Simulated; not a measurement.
A series of calculations on Zr12B

**1. Relaxation**

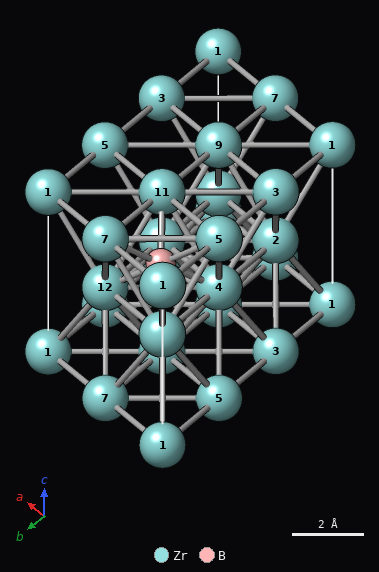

Starting structure of a defect cell of composition Zr₁₂B. Style: ball-and-stick. Shown: the cell of the calculation, from a free direction.

It is an interstitial B in hcp Zr. The run was meant to prepare an end point of a later path (interstitial hop) calculation, from a guessed geometry; whether the relaxed structure still is that end point isn't judged here.

Method: DFT PBE, scalar-relativistic, plane waves, PAW.

Input file:
```yaml
crystal:
  lattice:
    - [6.46, 0.0, 0.0]
    - [-4.845, 8.391786, 0.0]
    - [0.0, 0.0, 5.14539]
  atoms:
    - { symbol: Zr, position: [0.0, 0.0, 0.0] }
    - { symbol: Zr, position: [0.1666667, 0.2222222, 0.5] }
    - { symbol: Zr, position: [0.0, 0.3333333, 0.0] }
    - { symbol: Zr, position: [0.1666667, 0.5555556, 0.5] }
    - { symbol: Zr, position: [0.0, 0.6666667, 0.0] }
    - { symbol: Zr, position: [0.1666667, 0.8888889, 0.5] }
    - { symbol: Zr, position: [0.5, 0.0, 0.0] }
    - { symbol: Zr, position: [0.6666667, 0.2222222, 0.5] }
    - { symbol: Zr, position: [0.5, 0.3333333, 0.0] }
    - { symbol: Zr, position: [0.6666667, 0.5555556, 0.5] }
    - { symbol: Zr, position: [0.5, 0.6666667, 0.0] }
    - { symbol: Zr, position: [0.6666667, 0.8888889, 0.5] }
    - { symbol: B, position: [0.3377249, 0.7827097, 0.7493175] }
basis:
  ecutwfc: 420.0
kpoints:
  mp_grid: { grid: [3, 2, 3] }
hamiltonian:
  xc: pbe
scf:
  occupations: { method: gaussian, width: 0.1 }
  lower_state_search: "off"
relax:
  f_tol: 0.03
  max_steps: 60
  adjacent_minimum: "off"
output:
  write_density: true
  write_potential: true
  elf: true
  volumetric_format: npy
```

Command:
```bash
dft run input.yaml --threads 4 --pin off --max-ram 10240MiB --backend cpu --events-out ev --progress --plain --runs-dir out
```

> Predict the outcome.

The atom that moves furthest is Zr12 (0.076 Å roughly along [1 1 −3]). By element the largest moves are Zr 0.076 Å, B 0.038 Å. The cell stays as it was. Some distances before and after: Zr11–Zr12 3.177 → 3.307 Å, Zr4–Zr5 3.177 → 3.280 Å, Zr7–B13 2.234 → 2.335 Å, Zr4–Zr11 3.177 → 3.273 Å. Bond angles that change, for instance: Zr6–B13–Zr12 91.9° → 89.3°. After 4 geometry steps the energy has fallen by 0.173 eV per cell of the calculation. Largest force component: 0.85 eV/Å at the start, 0.013 eV/Å at the end. Cost: 35 s on 4 threads of Arm Neoverse V1, on a shared host, peak memory 0.97 GiB.

History of the run:

| step | E − E(0), meV/atom | largest force component, eV/Å |
| --- | --- | --- |
| 0 | 0.00 | 0.8455 |
| 1 | -8.42 | 0.3765 |
| 2 | -13.21 | 0.1155 |
| 3 | -13.31 | 0.0470 |
| 4 | -13.33 | 0.0127 |

Final geometry:

```
Zr B
1.0
     6.46000    0.00000    0.00000
    -4.84500    8.39179    0.00000
     0.00000    0.00000    5.14539
Zr B
12 1
Direct
  0.00626 0.00601 0.99406
  0.16720 0.22410 0.49434
  0.99868 0.32901 0.00038
  0.16070 0.54890 0.49300
  0.99701 0.66498 0.01389
  0.16600 0.89275 0.48955
  0.50667 0.00750 0.00701
  0.66871 0.22732 0.49966
  0.50003 0.33217 0.00555
  0.66097 0.55025 0.50581
  0.50134 0.66351 0.01021
  0.67038 0.89131 0.48589
  0.33378 0.77824 0.74996
```

After the run, drawn alike:

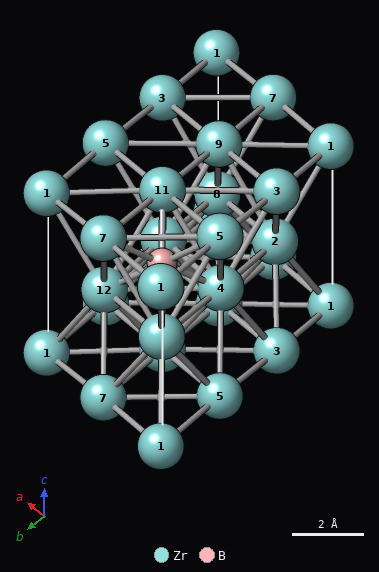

Limits of the set-up: the k-point mesh may be coarse for a cell with partly filled bands; the periodic images lie only 5.1 Å apart, so the values are limited by the cell's size.

**2. Relaxation**

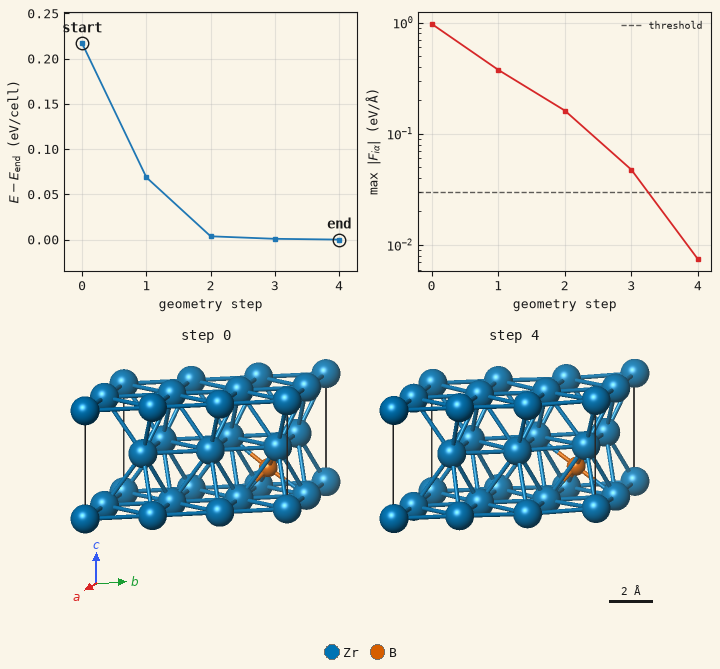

First and last geometry of a relaxation of a defect cell of composition Zr12B, with the history of the run. A ball-and-stick model of the cell of the calculation, seen slightly off an axis.

It is an interstitial B in hcp Zr. The run was meant to prepare an end point of a later path (interstitial hop) calculation, from a guessed geometry; whether the relaxed structure still is that end point isn't judged here.

Computed with DFT PBE, scalar-relativistic, plane waves, PAW. Set-up: plane-wave cutoff 420 eV; k-point mesh 3 × 2 × 3; occupations gaussian; smearing width 0.1 eV; no spin polarisation; atoms relaxed in a fixed cell; force threshold 0.03 eV/Å; at most 60 steps.

Question: Did the run converge, and what did it change?

Answer: It converged. The largest move is that of the B atom, 0.083 Å roughly along [−3 −1 3]. Largest moves by element: B 0.083 Å, Zr 0.079 Å. The cell stays as it was. Some distances before and after: Zr–Zr 3.177 → 3.307 Å, B–Zr 2.197 → 2.323 Å, B–Zr 2.211 → 2.335 Å, Zr–Zr 3.177 → 3.280 Å. Bond angles that change, for instance: Zr–B–Zr 175.5° → 180.0°, Zr–B–Zr 87.0° → 90.7°, Zr–B–Zr 176.4° → 180.0°. The energy falls by 0.217 eV per cell of the calculation in 4 geometry steps. The largest force component goes from 0.97 to 0.0074 eV/Å.

Limits of the set-up: the k-point mesh may be coarse for a cell with partly filled bands; the periodic images lie only 5.1 Å apart, so the values are limited by the cell's size.

**3. Path**

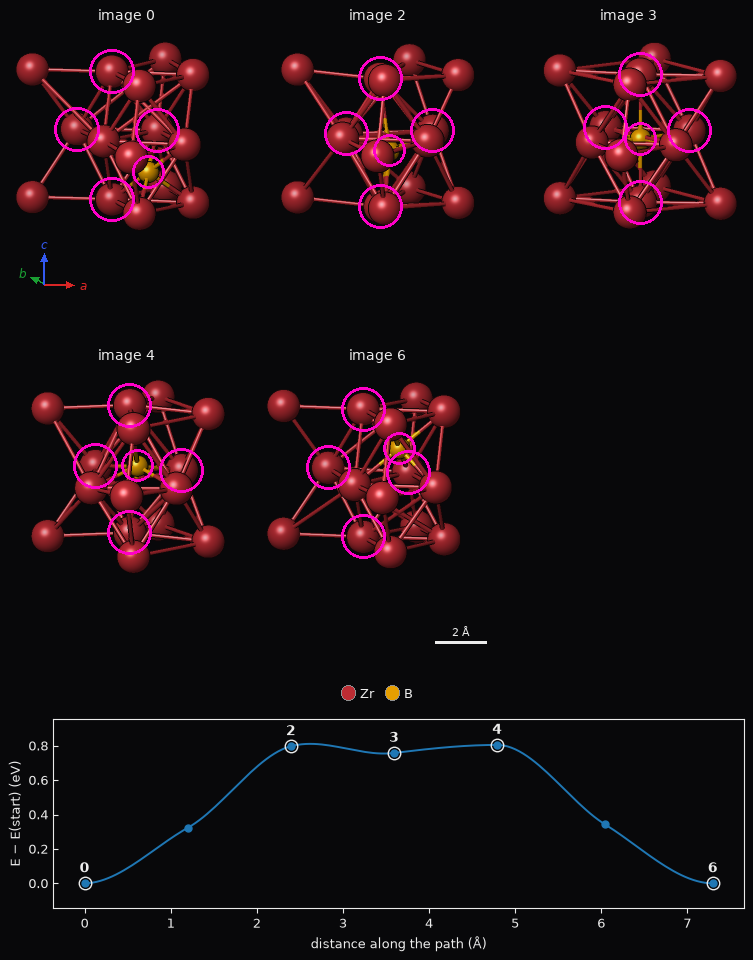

A search for the minimum-energy path of Zr with an interstitial B (13 atoms in the cell) by the nudged elastic band. Images are numbered from 0 (start) to 6 (end). Style: ball-and-stick. Shown: the atoms within 4.3 Å of the middle of the path, slightly off an axis. The atoms that move most are ringed. Bonds to atoms that aren't drawn are left out.

Level of theory: DFT PBE, scalar-relativistic, plane waves, PAW. Run with plane-wave cutoff 420 eV; k-point mesh 3 × 2 × 3; Gaussian smearing 0.1 eV; 5 movable images; climbing image; force threshold 0.05 eV/Å; iteration limit 74; starting path by image-dependent pair potential.

> What happens along the path, and what is the barrier?

The two ends have the same energy, and the highest point, image 4, lies 0.80 eV above the start. The profile has 2 maxima (images 2, 4) with a dip at image 3 (+0.76 eV), so the process runs in steps. The path has more than one stage, and so few images may leave a stage unresolved. The B atom travels furthest, 2.57 Å from end to end, along +c, on a path that bends up to 0.79 Å away from the straight line. At the highest image its nearest neighbour (Zr) is 2.31 Å away, against 2.32 Å at the start, and the surrounding atoms stand up to 0.98 Å off the mean of their end positions. The band converged in 37 iterations. The climbing image converged on the top of the path. A check of its curvatures found one unstable direction (−0.61 eV/Å²), as a transition state must have.

Limits of the set-up: the k-point mesh may be coarse for a cell with partly filled bands; the periodic images lie only 5.1 Å apart, so the values are limited by the cell's size.

The run took 36 min on 4 threads of Arm Neoverse V1, with other jobs on the host, peak memory 2.3 GiB.
